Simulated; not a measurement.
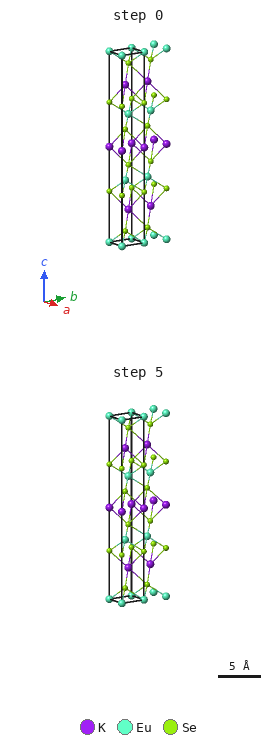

The structure of solid KEuSe₂ (built on the NaFeO2 type) before (top) and after (bottom) a relaxation, at one scale.

A ball-and-stick model of the conventional cell (3 times the calculation's cell), repeated 1 × 2 × 1 with one cell outlined, seen slightly off an axis. Lengths and directions refer to the drawn axes.

All numbers below come from DFT PBEsol, scalar-relativistic, plane waves, PAW. Settings: plane-wave cutoff 420 eV; k-point mesh 10 × 10 × 10; occupations gaussian; smearing width 0.05 eV; collinear spin; cell and atoms relaxed; force threshold 0.01 eV/Å; at most 60 steps.

Q: Describe what moved and what it gained.

A: After 4 accepted moves (5 points after the start) the energy has fallen by 51.6 meV per cell of the calculation. The largest force component goes from 0.12 to under 0.0001 eV/Å. The pressure goes from −1.47 to 0.00 GPa. The SCF was repeated once at an unchanged geometry on a basis and grid sized afresh for the cell, which shifted the energy by 1.0 meV per cell of the calculation at most. The largest moves relative to the cell, 0.064 Å, are those of Se atoms. Eu and K stay in place. The drawn cell changes as follows: a = b 4.307 → 4.264 Å (−1.0 %), c 23.456 → 22.517 Å (−4.0 %); the volume changes by −5.9 %. Near-neighbour distances that change, for instance: K–Se 3.419 → 3.294 Å, Eu–Se 2.937 → 2.917 Å. Among the angles between lasting bonds that change: K–Se–K 78.1° → 80.7°, Se–K–Se 78.1° → 80.7°, Se–K–Se 101.9° → 99.3°. The space group stays R-3m (No. 166). The run took 2.4 min on 4 threads of Arm Neoverse V1, with other jobs on the host, peak memory 1.1 GiB.

Limits of the set-up: 4f states are treated without a Hubbard U.
